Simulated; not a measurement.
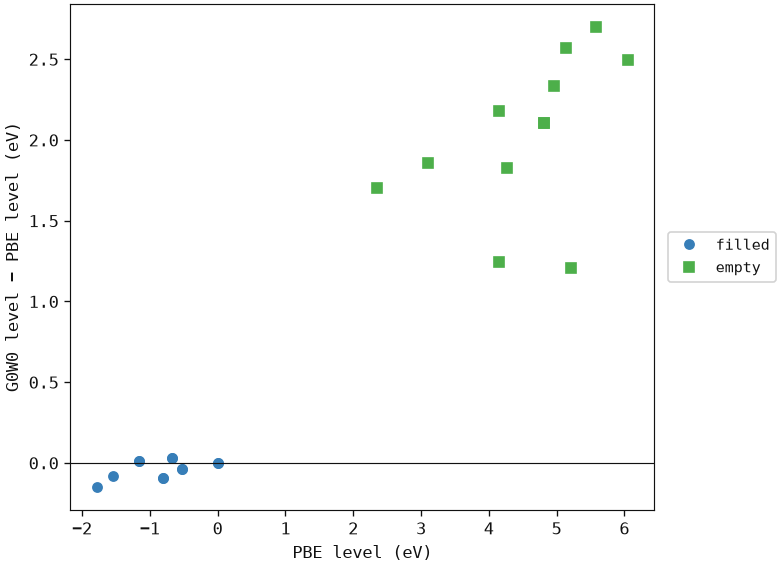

Change of each level from PBE to G0W0 against its PBE energy, both sets counted from their own valence top.

System: rocksalt CaS, space group Fm-3m (No. 225), 2 atoms in the primitive cell, relaxed with r2SCAN; cubic a = 5.696 Å. Starting point: PBE, built-in PAW set, no spin polarisation, no spin-orbit coupling, 4×4×4 k mesh, 420 eV cutoff, fixed occupations. Many-body step: G0W0 with empty bands 137, screening cutoff 120 eV and frequency treatment contour deformation.

> By how much does the gap open?

Over the k points that were corrected, the smallest gap goes from 2.36 eV in PBE (Γ to X) to 4.06 eV in G0W0 (Γ to X), a change of +1.70 eV (+72 %).

> Is the correction a rigid shift of the empty levels?

Counted from the valence top, the lowest empty level moves by +1.70 eV at X, +1.24 eV at Γ and +1.20 eV at L; over the 6 points that were corrected the shifts run from +1.20 to +2.11 eV: a spread of 0.91 eV on a mean of 1.66 eV, so one scissor shift doesn't describe this level. Only two empty levels a point were corrected, so a higher one could drop under them. The top filled level also moves against the valence top, by −0.09 eV at X.

> What are the quasiparticle weights at the band edges?

The quasiparticle weight (renormalisation factor) lies between 0.75 and 0.80 for the top filled and first empty levels.

| k point | PBE direct gap (eV) | G0W0 direct gap (eV) |
| --- | --- | --- |
| X | 3.16 | 4.96 |
| Γ | 4.15 | 5.39 |
| L | 6.36 | 7.55 |

The k mesh is coarse (spacing up to 0.48 Å⁻¹), so the values aren't converged. Bands, cutoffs and mesh are finite, so these values aren't at the basis limit.

Cost: the run behind this (2 atoms in its input) took 7.8 s of wall time on 2 threads of Arm Neoverse V1, with a peak memory of 0.31 GiB. The command was `dft run input.yaml --threads 2 --pin off --max-ram 2211MiB --backend cpu --events-out ev --progress --plain --runs-dir out`. The host was shared, and the program was a development build.
